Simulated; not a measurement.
HfZr₂Te₆

Input

```
crystal:
  lattice:
    - [3.9714759462, 2.89e-08, 0.0]
    - [-1.9857379981, 3.4393990455, 0.0]
    - [0.0, 0.0, 21.3606189]
  atoms:
    - { symbol: Zr, position: [0.0, 0.0, 0.834599] }
    - { symbol: Zr, position: [0.0, 0.0, 0.165401] }
    - { symbol: Hf, position: [0.0, 0.0, 0.5] }
    - { symbol: Te, position: [0.3333333333, 0.6666666667, 0.918923] }
    - { symbol: Te, position: [0.3333333333, 0.6666666667, 0.249809] }
    - { symbol: Te, position: [0.3333333333, 0.6666666667, 0.58311] }
    - { symbol: Te, position: [0.6666666667, 0.3333333333, 0.081077] }
    - { symbol: Te, position: [0.6666666667, 0.3333333333, 0.41689] }
    - { symbol: Te, position: [0.6666666667, 0.3333333333, 0.750191] }
basis:
  ecutwfc: 500
kpoints:
  mp_grid: { grid: [12, 12, 2] }
  band_path:
    path:
      - [[0.0, 0.0, 0.0], [0.5, 0.0, 0.0], [0.33333333, 0.33333333, 0.0], [0.0, 0.0, 0.0], [0.0, 0.0, 0.5], [0.5, 0.0, 0.5], [0.33333333, 0.33333333, 0.5], [0.0, 0.0, 0.5]]
      - [[0.5, 0.0, 0.5], [0.5, 0.0, 0.0]]
      - [[0.33333333, 0.33333333, 0.5], [0.33333333, 0.33333333, 0.0]]
    npoints: 14
hamiltonian:
  xc: r2scan
scf:
  occupations: { method: gaussian, width: 0.1 }
  n_extra_bands: 22
output:
  forces: true
  stress: true
  eigenvalues: true
  populations: true
  dos: { projected: true, de: 0.02, nscf_kmesh: { grid: [15, 15, 3] } }
  bader: true
  write_density: true
  write_potential: true
  elf: true
  volumetric_format: npy
```

Launched as:

```sh
dft run input.yaml --threads 4 --pin off --max-ram 8192MiB --backend cpu --events-out ev --progress --plain --runs-dir out
```

Below, planes, directions and counts refer to the conventional cell (a = 3.97 Å, b = 3.97 Å, c = 21.36 Å, α = 90.00°, β = 90.00°, γ = 120.00°).

Space group P-3m1; a structure generated by program, which may or may not match a known phase.

Computed with DFT r2SCAN, scalar-relativistic, plane waves, PAW.

Core electrons are frozen (PAW), and the valence fields are smoothed inside the atomic spheres.

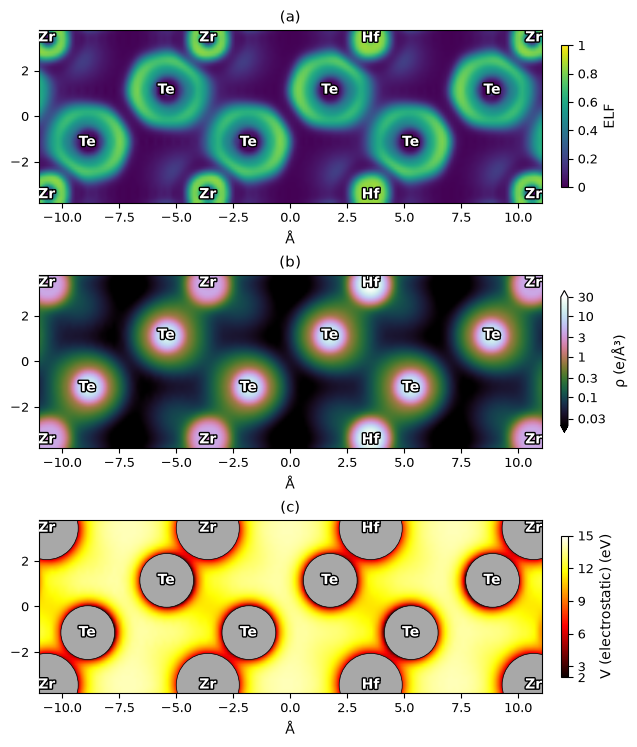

Figure 1. (a) ELF; (b) valence charge density (pseudo); (c) electrostatic potential energy of an electron on the (110) plane of the conventional cell. Grey discs cover the atomic cores in the potential map.

Q: What do the fields say about this system?

A: The section cuts through Zr, Hf and Te sites. Hf–Te (2.90 Å): the density is about 0.36 e/Å³ at the midpoint; the ELF peaks at about 0.70 in the valence shell of Te, 1.3 Å from its nucleus, and is about 0.60 at the midpoint. Zr–Te (2.92 Å): ρ is about 0.34 e/Å³ halfway; the ELF peaks at about 0.70 in the valence shell of Te, 1.3 Å from its nucleus, and is about 0.55 at the midpoint. Between the atoms the lowest density in this plane is 0.008 e/Å³. The features right at Zr and Hf lie inside the PAW spheres, where the map follows smoothed inner orbitals and isn't to be read closely. Outside the cores the potential energy rises away from the atoms and is highest about 2.8 Å from the nearest atoms; its zero is arbitrary.

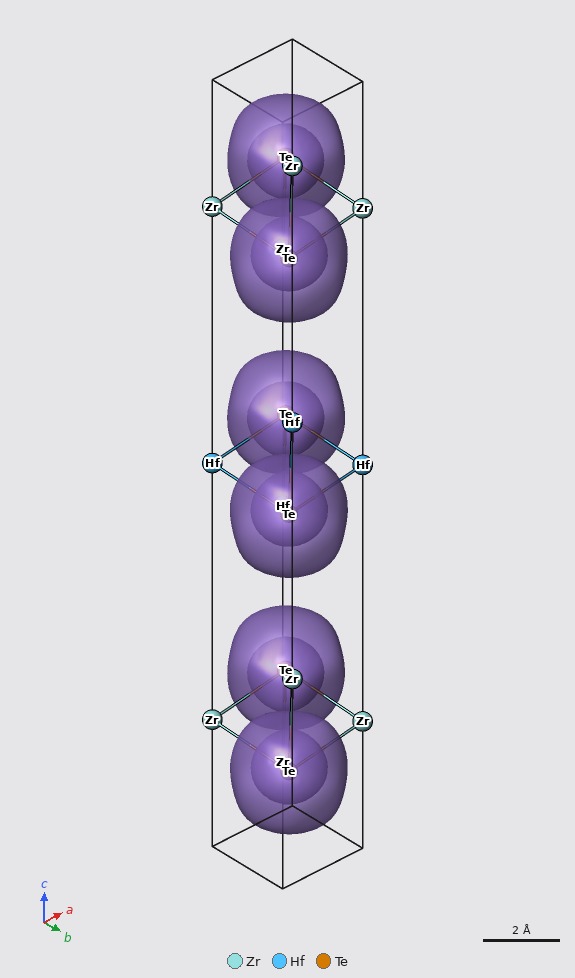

Figure 2. Isosurface of the electron localisation function at 0.55 (purple), seen at an oblique angle. Only the valence region is drawn (cores and ρ < 0.01 e/Å³ removed). Sticks mark near contacts.

Q: What do the ELF domains correspond to?

A: The surface consists of six regions wrapped around Te (the valence shell of each), counted in one cell of 9 atoms. Regions shared between cells count once.

Q: How much charge does the calculation move between the atoms?

A: Electrons move from Zr and Hf towards Te. Bader charges: Zr +1.77, Hf +1.83 and Te −0.89 e.

Q: Metal or insulator at this level of theory?

A: It has no gap at the Fermi level in this calculation.

The r2SCAN single point behind this (9 atoms in its input) took 2.2 min of wall time on 4 threads of Intel Xeon Platinum 8259CL (Skylake/Cascade Lake), with a peak memory of 3.3 GiB. The host was shared, so the time is rough. The program was a development build.
